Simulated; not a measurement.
## Run report: CaHCl, geometry relaxation (part 2 of 2)

CaHCl (P6₃mc, 6 atoms in the cell); DFT, r2SCAN+rVV10, plane waves, PAW, no spin polarisation; cutoff 500 eV, 12×12×4 k-mesh, Fermi–Dirac smearing of 0.03 eV. The structure was built on a prototype by a generator; it need not be a known phase. The geometry comes from this level: PBEsol.

Geometry of the input (Å; fractional positions):
```
3.8436  -0.0000  0.0000
-1.9218  3.3287  0.0000
0.0000  0.0000  8.9711
Ca 0.3333  0.6667  0.3433
Ca 0.6667  0.3333  0.8433
H  0.0000  0.0000  -0.1074
H  0.0000  0.0000  0.3926
Cl 0.3333  0.6667  0.6550
Cl 0.6667  0.3333  0.1550
```

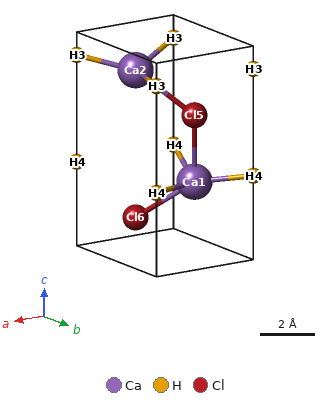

The geometry at step 3 of the log (ball-and-stick view of the cell of the calculation, seen at an oblique angle; atoms are numbered from 1 in the order of the input).

What the program printed, continued
```
SCF iter   1: F=—  HF=-5849.382713 eV  |F-HF|=—  |Δ(HF+E_count)|=         —  Δρ=2.31e-5  dr2=5.03e-8  dr2_τ=2.18e-7  ethr=1.12e-7  ⟨swp⟩=3.0  Hψ=12349  notcnv=0
preconditioner: auto → Resta (q_TF=auto, 2.243 Å⁻¹)  ε∞=3.1  [insulator: Δε(μ)=4.023 eV  Ē_g=10.637 eV  σ=0.030 eV  W_gap=1.00  n_scr=24 (ndim 8)  ℏωp=15.4 eV  f_vac=0.028  D(μ)=0.00/eV (n_scr^D=0)  ε∞_Penn≈3.1]
SCF iter   2: F=—  HF=-5849.382712 eV  |F-HF|=—  |Δ(HF+E_count)|=   4.24e-7  Δρ=1.18e-5  dr2=1.29e-8  dr2_τ=2.77e-8  ethr=1.40e-10  ⟨swp⟩=2.0  Hψ=2380  notcnv=0
SCF iter   3: F=—  HF=-5849.382713 eV  |F-HF|=—  |Δ(HF+E_count)|=   1.53e-7  Δρ=8.58e-7  dr2=1.60e-10  dr2_τ=1.50e-10  ethr=3.58e-11  ⟨swp⟩=2.0  Hψ=1954  notcnv=0
SCF iter   4: F=-5849.382713 eV  HF=-5849.382713 eV  |F-HF|=2.00e-11  |Δ(HF+E_count)|=  6.15e-10  Δρ=1.56e-7  dr2=1.39e-11  dr2_τ=4.02e-12  ethr=1.00e-12  ⟨swp⟩=6.8  Hψ=6606  notcnv=0
SCF 5 converged in 4 iterations: F = -5849.382713 eV  dr2 = 1.39e-11
relax step   5: F+E_penalty+E_count = -5849.38271260 eV  Δ(F+E_penalty+E_count) = -2.587e-4 eV  max|allowed force component| = 2.676e-3 eV/Å  Δτ_max = 0.0000 Å  P = +0.005 GPa  Ω = 116.528 Å³  stress off target by 1.37e-2 GPa  SCF on the basis re-selected at this cell (its energy is not comparable with the rows above)  (4 SCF iters)
basis re-selected at this cell: Δ(F+E_penalty+E_count) = -2.587e-4 eV, ΔP = +0.001 GPa vs the last step (what re-selecting the basis moved, of the pressure what is left beyond the Pulay correction that the steps carried, after the strain that the cell walked since its last selection, with what the two solves' SCF thresholds leave and, on support functions, any second-order correction that the steps lacked; it is no measure of the basis error at this ecutwfc). This SCF's stress stands 1.37e-2 GPa from its target on what of the cell is left free (relax.cell.stress_tol is 5.00e-2 GPa) and its largest allowed force component is 2.68e-3 eV/Å (relax.f_tol is 1.00e-2 eV/Å): within both
SCF converged after 4 iterations
Free energy (F): -5849.382713 eV
Harris-Foulkes:  -5849.382713 eV  (|F-HF|=2.00e-11)
Internal energy: -5849.382713 eV  (E = F + TS)
E sigma→0 (E₀):  -5849.382713 eV
Fermi energy:    5.249248 eV
--- Per-component energies (eV) ---
  E_band       = -385.990268
  E_kinetic    = 906.003611
  E_local      = -2105.288662  (includes V_loc(G=0)·N_el)
  E_nonlocal   = 185.271601
  E_hartree    = 693.965717
  E_xc         = -499.119465
  E_vxc        = -683.915832  (∫ρ·V_xc dr)
  E_paw        = -3061.579904  (= ΣΔE_a)
  E_vpaw       = -114.345174  (= ΣTr[D̂ρ^β])
  E_aug_tail   = -0.000478  (compensation charges beyond the density's cutoff)
  E_vtau       = 38.353168  (kinetic-family band-sum trace: ∫τ·v_τ [+ j·A + Jᵃ·Aᵃ] dr)
  E_ewald      = -1967.920989
  E_core_change = -0.714144  (= ΣΔE_core)
  E_smearing   = -0.000000  (= −TS)
  E_closure    = 0.000000  (closes the sum)
  Σ components = -5849.382713   (vs F -5849.382713, Δ=0.00e0)
--- Forces (eV/Å), atoms counted from 1 ---
  atom   1  Ca     0.00000000    -0.00000000    -0.00261195
  atom   2  Ca     0.00000000     0.00000000    -0.00261195
  atom   3  H     -0.00000000     0.00000000     0.00039565
  atom   4  H      0.00000000    -0.00000000     0.00039565
  atom   5  Cl    -0.00000000    -0.00000000     0.00240862
  atom   6  Cl     0.00000000     0.00000000     0.00240862
  max |Σ_I F_I| component: 3.85e-4 eV/Å
--- Stress (GPa, compression-positive) ---
        0.001362       0.000000      -0.000000
       -0.000000       0.001362      -0.000000
       -0.000000      -0.000000       0.013701
  P = ⅓ Tr σ = 0.0055 GPa (0.055 kbar)
--- Band table (eV; the first three rows and the last of 57) ---
  k-point 0: bands = ["-37.2173", "-37.2165", "-17.4813", "-17.4137", "-17.2753", "-17.2753", "-17.2739", "-17.2739", "-11.6767", "-11.4856", "-0.8854", "0.1272", "1.3930", "1.3930", "1.4814", "1.4814", "1.8115", "3.2476", "8.9887", "8.9887", "9.0608", "9.1564", "9.1564", "9.6651"]
  k-point 1: bands = ["-37.2172", "-37.2166", "-17.4715", "-17.4238", "-17.2751", "-17.2751", "-17.2741", "-17.2741", "-11.6489", "-11.5138", "-0.7784", "-0.0948", "1.4057", "1.4057", "1.4681", "1.4681", "2.0906", "3.0734", "9.0242", "9.0242", "9.0570", "9.1515", "9.1515", "9.5128"]
  k-point 2: bands = ["-37.2169", "-37.2169", "-17.4478", "-17.4478", "-17.2746", "-17.2746", "-17.2746", "-17.2746", "-11.5815", "-11.5815", "-0.4834", "-0.4834", "1.4366", "1.4366", "1.4366", "1.4366", "2.6236", "2.6236", "9.1017", "9.1017", "9.1017", "9.1017", "9.2193", "9.2193"]
  k-point 56: bands = ["-37.2022", "-37.2022", "-17.4118", "-17.4118", "-17.3890", "-17.3890", "-17.3831", "-17.3831", "-11.3371", "-11.3371", "0.2041", "0.2041", "0.2618", "0.2618", "0.5705", "0.5705", "2.8296", "2.8296", "8.0869", "8.0869", "9.5990", "9.5990", "10.0493", "10.0493"]
--- Relaxed structure (4 steps of the walk, 4 accepted, 1 SCFs on fresh bases) ---
  F+E_penalty+E_count = -5849.38271260 eV   max|allowed force component| = 2.676e-3 eV/Å   (the final SCF, on the basis selected at the relaxed cell)
  cell:  # Å, volume = 116.5278 Å³
    - [3.855816988818667, -3.276955701405161e-9, -4.258378737936748e-18]
    - [-1.9279084915714069, 3.339235466299062, 2.0182752612437073e-18]
    - [-9.939210930794416e-18, -2.989260534223023e-19, 9.05036823573589]
  atoms:
    - { symbol: Ca, position: [0.3333333333333333, 0.6666666666666666, 0.34335896061802673] }
    - { symbol: Ca, position: [0.6666666666666666, 0.33333333333333326, 0.8433589606180268] }
    - { symbol: H, position: [-1.381671456072431e-19, -1.3559028290972237e-28, -0.10680475762591] }
    - { symbol: H, position: [-1.3816714560724686e-19, -1.35590174576163e-28, 0.39319524237409] }
    - { symbol: Cl, position: [0.3333333333333333, 0.6666666666666666, 0.6542467970078834] }
    - { symbol: Cl, position: [0.6666666666666666, 0.33333333333333326, 0.15424679700788332] }
```

File rho_z.tsv
```
# z_ang	rho[e/angstrom^3]
# format = dft-planar-average/11
# lattice	3.855816989	-0.000000003	-0.000000000
# lattice	-1.927908492	3.339235466	0.000000000
# lattice	-0.000000000	-0.000000000	9.050368236
# sites	6
# site	20	0.000000002	2.226156976	3.107525031
# site	20	1.927908495	1.113078487	7.632709149
# site	1	0.000000000	0.000000000	-0.966622386
# site	1	-0.000000000	-0.000000000	3.558561732
# site	17	0.000000002	2.226156976	5.921174430
# site	17	1.927908495	1.113078487	1.395990312
0.000000	5.180256e-2
0.120672	5.730581e-2
0.241343	6.981124e-2
0.362015	9.061431e-2
0.482686	1.215061e-1
0.603358	1.639938e-1
0.724029	2.175540e-1
0.844701	2.756294e-1
0.965373	3.252574e-1
1.086044	3.558816e-1
1.206716	3.681110e-1
1.327387	3.719799e-1
1.448059	3.766045e-1
1.568730	3.814590e-1
1.689402	3.771133e-1
1.810074	3.542371e-1
1.930745	3.130001e-1
2.051417	2.655186e-1
2.172088	2.297811e-1
2.292760	2.209746e-1
2.413432	2.484169e-1
2.534103	3.146423e-1
2.654775	4.117712e-1
2.775446	5.206994e-1
2.896118	6.175365e-1
3.016789	6.829829e-1
3.137461	7.067067e-1
3.258133	6.853999e-1
3.378804	6.213625e-1
3.499476	5.229041e-1
3.620147	4.048929e-1
3.740819	2.894654e-1
3.861490	1.964955e-1
3.982162	1.320852e-1
4.102834	9.173422e-2
4.223505	6.823783e-2
4.344177	5.588076e-2
4.464848	5.148576e-2
4.585520	5.372961e-2
4.706191	6.262037e-2
4.826863	7.906716e-2
4.947535	1.046879e-1
5.068206	1.412470e-1
5.188878	1.896090e-1
5.309549	2.467534e-1
5.430221	3.023555e-1
5.550893	3.432085e-1
5.671564	3.637892e-1
5.792236	3.703612e-1
5.912907	3.739601e-1
6.033579	3.794639e-1
6.154250	3.811531e-1
6.274922	3.682766e-1
6.395594	3.354020e-1
6.516265	2.889377e-1
6.636937	2.450966e-1
6.757608	2.212947e-1
6.878280	2.298120e-1
6.998951	2.768871e-1
7.119623	3.603163e-1
7.240295	4.662579e-1
7.360966	5.720342e-1
7.481638	6.550345e-1
7.602309	7.003951e-1
7.722981	7.016787e-1
7.843652	6.583400e-1
7.964324	5.756875e-1
8.084996	4.650888e-1
8.205667	3.453683e-1
8.326339	2.394374e-1
8.447010	1.608631e-1
8.567682	1.093545e-1
8.688354	7.829863e-2
8.809025	6.091792e-2
8.929697	5.280706e-2
```

File v_z.tsv
```
# z_ang	v_es[eV]	v_tot[eV]
# format = dft-planar-average/11
# xc	r2scan
# density_cutoff_ev	2500
# datasets	Ca=:simpson_from_first_knot:soft:shift=0	H=:simpson_from_first_knot:soft	Cl=:simpson_from_first_knot:soft:shift=0
# lattice	3.855816989	-0.000000003	-0.000000000
# lattice	-1.927908492	3.339235466	0.000000000
# lattice	-0.000000000	-0.000000000	9.050368236
# sites	6
# site	20	0.000000002	2.226156976	3.107525031
# site	20	1.927908495	1.113078487	7.632709149
# site	1	0.000000000	0.000000000	-0.966622386
# site	1	-0.000000000	-0.000000000	3.558561732
# site	17	0.000000002	2.226156976	5.921174430
# site	17	1.927908495	1.113078487	1.395990312
0.000000	7.974523e0	2.390209e0
0.120672	8.266607e0	2.722016e0
0.241343	8.410124e0	2.394924e0
0.362015	8.364005e0	1.797459e0
0.482686	8.075769e0	9.339958e-1
0.603358	7.387218e0	-3.231029e-1
0.724029	6.217600e0	-2.115351e0
0.844701	4.755297e0	-4.182597e0
0.965373	3.278535e0	-6.260013e0
1.086044	1.988856e0	-8.022866e0
1.206716	9.998827e-1	-9.376605e0
1.327387	3.704671e-1	-1.021990e1
1.448059	1.360217e-1	-1.055296e1
1.568730	2.847142e-1	-1.035975e1
1.689402	7.693892e-1	-9.709057e0
1.810074	1.513572e0	-8.652942e0
1.930745	2.405269e0	-7.337392e0
2.051417	3.232884e0	-6.005481e0
2.172088	3.672509e0	-5.339692e0
2.292760	3.432106e0	-5.508812e0
2.413432	2.561905e0	-6.534428e0
2.534103	1.287399e0	-8.184945e0
2.654775	-1.791271e-1	-1.009763e1
2.775446	-1.608029e0	-1.204338e1
2.896118	-2.787476e0	-1.370123e1
3.016789	-3.564048e0	-1.481073e1
3.137461	-3.878403e0	-1.539146e1
3.258133	-3.886456e0	-1.545472e1
3.378804	-3.477000e0	-1.482911e1
3.499476	-2.520574e0	-1.340301e1
3.620147	-9.536687e-1	-1.112292e1
3.740819	1.024431e0	-8.286964e0
3.861490	3.008508e0	-5.370799e0
3.982162	4.656845e0	-2.748704e0
4.102834	5.787065e0	-9.469771e-1
4.223505	6.624125e0	9.259456e-2
4.344177	7.272857e0	1.042600e0
4.464848	7.775203e0	1.977064e0
4.585520	8.137537e0	2.660055e0
4.706191	8.359801e0	2.606961e0
4.826863	8.412291e0	2.127259e0
4.947535	8.257969e0	1.399537e0
5.068206	7.792263e0	3.742940e-1
5.188878	6.856580e0	-1.166019e0
5.309549	5.504261e0	-3.128841e0
5.430221	4.004335e0	-5.244027e0
5.550893	2.600842e0	-7.189364e0
5.671564	1.453031e0	-8.757912e0
5.792236	6.366712e-1	-9.862997e0
5.912907	2.040379e-1	-1.045239e1
6.033579	1.641374e-1	-1.051782e1
6.154250	4.899324e-1	-1.009053e1
6.274922	1.113886e0	-9.221526e0
6.395594	1.952064e0	-8.022914e0
6.516265	2.844145e0	-6.632688e0
6.636937	3.525281e0	-5.561086e0
6.757608	3.642422e0	-5.324330e0
6.878280	3.062068e0	-5.913947e0
6.998951	1.961291e0	-7.313020e0
7.119623	5.651504e-1	-9.118732e0
7.240295	-9.140941e-1	-1.108762e1
7.360966	-2.237873e0	-1.292650e1
7.481638	-3.236636e0	-1.433291e1
7.602309	-3.768881e0	-1.515669e1
7.722981	-3.919582e0	-1.550153e1
7.843652	-3.747011e0	-1.523282e1
7.964324	-3.070589e0	-1.422646e1
8.084996	-1.812883e0	-1.235858e1
8.205667	1.242309e-2	-9.745184e0
8.326339	2.035389e0	-6.812756e0
8.447010	3.897484e0	-3.996443e0
8.567682	5.276112e0	-1.716033e0
8.688354	6.230220e0	-3.845547e-1
8.809025	6.970326e0	5.655944e-1
8.929697	7.540237e0	1.513929e0
```

Trajectory as extended XYZ (Å, eV, eV/Å), 5 frames, from step=1 to step=5
```
6
Lattice="3.8436 0.0000 0.0000 -1.9218 3.3287 0.0000 0.0000 0.0000 8.9711" Properties=species:S:1:pos:R:3:forces:R:3 step=1 energy=-5849.37757 pressure_GPa=0.73
Ca    0.0000    2.2191    3.0797    0.0000   0.0000   0.0371
Ca    1.9218    1.1096    7.5653    0.0000   0.0000   0.0371
H     0.0000    0.0000   -0.9639    0.0000   0.0000   0.0314
H     0.0000    0.0000    3.5217    0.0000   0.0000   0.0314
Cl    0.0000    2.2191    5.8757    0.0000   0.0000  -0.0684
Cl    1.9218    1.1096    1.3901    0.0000   0.0000  -0.0684
6
Lattice="3.8612 0.0000 0.0000 -1.9306 3.3439 0.0000 0.0000 0.0000 9.0636" Properties=species:S:1:pos:R:3:forces:R:3 step=2 energy=-5849.37881 pressure_GPa=-0.29
Ca    0.0000    2.2293    3.1024    0.0000   0.0000  -0.0026
Ca    1.9306    1.1146    7.6342    0.0000   0.0000  -0.0026
H     0.0000    0.0000   -0.9434    0.0000   0.0000  -0.0788
H     0.0000    0.0000    3.5885    0.0000   0.0000  -0.0788
Cl    0.0000    2.2293    5.9149    0.0000   0.0000   0.0808
Cl    1.9306    1.1146    1.3831    0.0000   0.0000   0.0808
6
Lattice="3.8583 0.0000 0.0000 -1.9292 3.3414 0.0000 0.0000 0.0000 9.0462" Properties=species:S:1:pos:R:3:forces:R:3 step=3 energy=-5849.38241 pressure_GPa=-0.02
Ca    0.0000    2.2276    3.1063    0.0000   0.0000  -0.0035
Ca    1.9292    1.1138    7.6294    0.0000   0.0000  -0.0035
H     0.0000    0.0000   -0.9669    0.0000   0.0000   0.0014
H     0.0000    0.0000    3.5562    0.0000   0.0000   0.0014
Cl    0.0000    2.2276    5.9190    0.0000   0.0000   0.0022
Cl    1.9292    1.1138    1.3959    0.0000   0.0000   0.0022
6
Lattice="3.8558 0.0000 0.0000 -1.9279 3.3392 0.0000 0.0000 0.0000 9.0504" Properties=species:S:1:pos:R:3:forces:R:3 step=4 energy=-5849.38245 pressure_GPa=0.00
Ca    0.0000    2.2262    3.1075    0.0000   0.0000  -0.0026
Ca    1.9279    1.1131    7.6327    0.0000   0.0000  -0.0026
H     0.0000    0.0000   -0.9666    0.0000   0.0000   0.0004
H     0.0000    0.0000    3.5586    0.0000   0.0000   0.0004
Cl    0.0000    2.2262    5.9212    0.0000   0.0000   0.0024
Cl    1.9279    1.1131    1.3960    0.0000   0.0000   0.0024
6
Lattice="3.8558 0.0000 0.0000 -1.9279 3.3392 0.0000 0.0000 0.0000 9.0504" Properties=species:S:1:pos:R:3:forces:R:3 step=5 energy=-5849.38271 pressure_GPa=0.01
Ca    0.0000    2.2262    3.1075    0.0000   0.0000  -0.0026
Ca    1.9279    1.1131    7.6327    0.0000   0.0000  -0.0026
H     0.0000    0.0000   -0.9666    0.0000   0.0000   0.0004
H     0.0000    0.0000    3.5586    0.0000   0.0000   0.0004
Cl    0.0000    2.2262    5.9212    0.0000   0.0000   0.0024
Cl    1.9279    1.1131    1.3960    0.0000   0.0000   0.0024
```

Summary

| quantity | value |
| --- | --- |
| outcome | converged |
| space group (tolerance 0.01 Å) | P6₃mc (186) |
| electrons treated | 36 |
| free energy | −5849.3827 eV |
| Fermi energy | 5.249 eV |
| gap on the k-point mesh | 4.02 eV |
| pressure | 0.01 GPa |
| final volume | 116.53 Å³ |
| largest force (length of the vector) at the end | 0.003 eV/Å |
| final cell | a = 3.856 Å, b = 3.856 Å, c = 9.050 Å, α = 90.00°, β = 90.00°, γ = 120.00° |
| hardware | 2 threads of Arm Neoverse V1, 24 GiB of memory available, shared host |
| wall time | 92 s (CPU time 3 min) |
| peak memory | 0.73 GiB |
